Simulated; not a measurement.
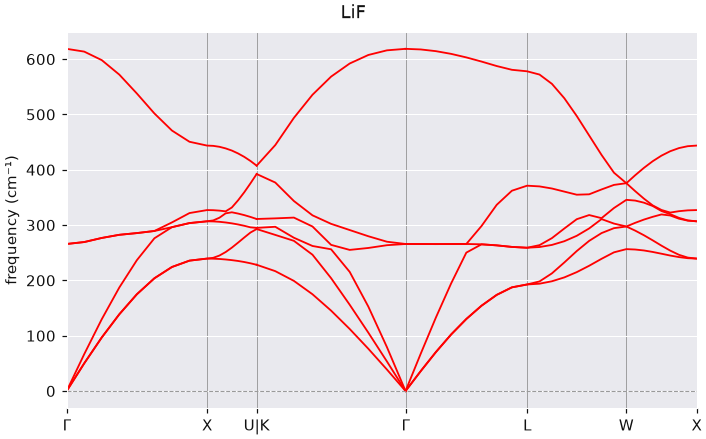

The picture above shows the phonon dispersion along Γ–X–U|K–Γ–L–W–X for LiF, space group Fm-3m (No. 225) (cell built by us, not taken from a database). Imaginary frequencies are drawn as negative.

Starting cell:
```
CELL_PARAMETERS angstrom
0.00000 2.03401 2.03401
2.03401 0.00000 2.03401
2.03401 2.03401 0.00000
ATOMIC_POSITIONS crystal
Li 0.50000 0.50000 0.50000
F 0.00000 0.00000 0.00000
```

Method: harmonic phonon frequencies at points of high symmetry, interpolated from the force constants of a q mesh with the long-range term in polar insulators, imaginary frequencies are negative; plane waves with PAW datasets, Γ-centred k mesh. Level: PBE, no spin polarisation.

- wave cutoff: 420 eV
- k mesh: 12×12×12
- occupations: fixed
- pressure: 0 GPa
- phonon method: linear response
- q mesh: 4×4×4

This calculation gives: highest frequency on the path 618.6 cm⁻¹ and lowest frequency at U 228.2 cm⁻¹.

Now F is replaced by Cl on all its sites, which gives LiCl in the same structure (cell of 17.08 Å³/atom against 8.42). The second calculation uses k mesh 8×8×8. What happens?

The highest frequency on the path falls from 618.6 to 387.5 cm⁻¹ (−37 %) and the lowest frequency at U falls from 228.2 to 125.0 cm⁻¹ (−45 %).

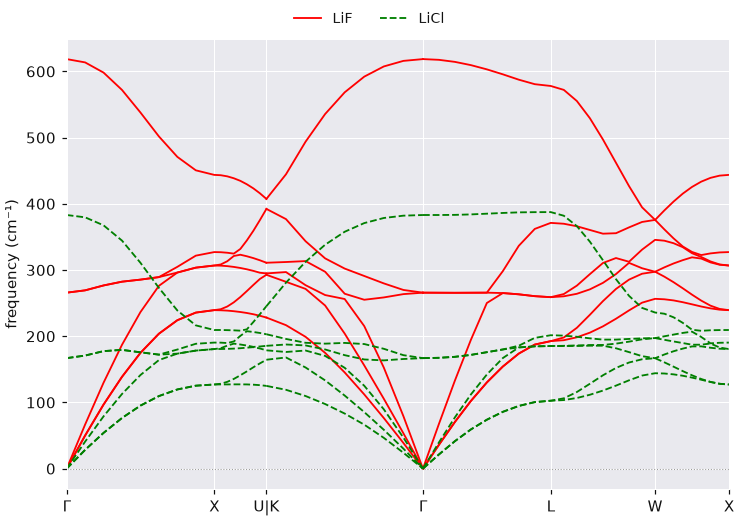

The two results together.

Cost: of two timed runs behind this (PBE phonon), the shorter took 88 s of wall time and the longer 2.8 min, on one thread of Intel Xeon Platinum 8259CL (Skylake/Cascade Lake) or Intel Xeon Platinum 8488C (Sapphire Rapids). Launch command: `dft run input.yaml --threads 1 --pin off --max-ram 2560MiB --backend cpu --events-out ev --progress --plain --runs-dir out`. The hosts were shared, and the program was a development build.
